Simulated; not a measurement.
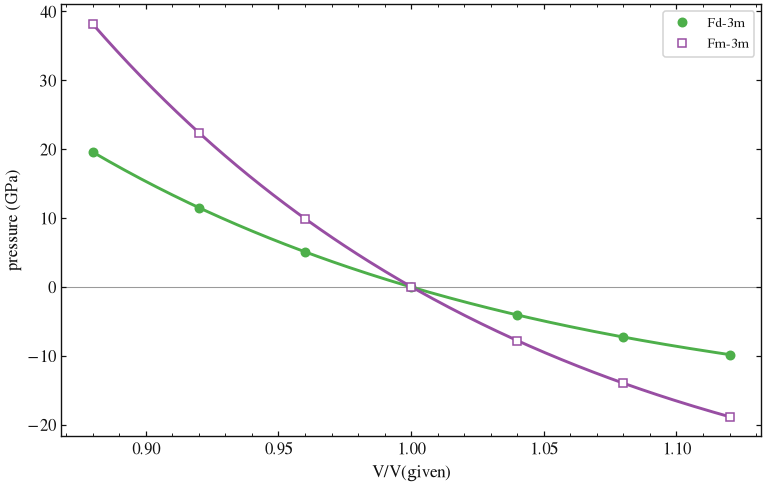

The plot gives the computed pressure against V/V(given), with one curve for each structure, for Co.

Computed with an electronic-structure code: plane-wave DFT, scalar-relativistic PAW made under PBE with cores redone for the functional, no dispersion; the given relaxed cell is scaled uniformly, energy at zero smearing counts from the unscaled cell, pressure at the given Fermi-Dirac smearing is positive in compression. Level: BLYP, no spin polarisation.

wave cutoff 420 eV; smearing width 0.1 eV.

Settings that differ: Fd-3m: k mesh 12×12×12; Fm-3m: k mesh 17×17×17; V(given) differs: Fd-3m 15.65 Å³/atom, Fm-3m 10.80 Å³/atom.

The numbers behind the figure:

Fd-3m:
```
V/V(given)  pressure (GPa)
      0.88           19.58
      0.92           11.51
      0.96            5.09
      1.00           -0.02
      1.04           -4.08
      1.08           -7.29
      1.12           -9.84
```

Fm-3m:
```
V/V(given)  pressure (GPa)
      0.88           38.18
      0.92           22.41
      0.96            9.92
      1.00            0.03
      1.04           -7.80
      1.08          -13.99
      1.12          -18.86
```

Limits of the calculation: held non-magnetic: a magnetic state may lie lower.

Cost: 14 timed runs behind this (BLYP equation of state) took 0.66 to 2.4 s of wall time each (median 1.1 s), on 2 threads of Intel Xeon 6975P-C (Granite Rapids), where recorded. Some hosts were shared with other jobs. The program was a development build.
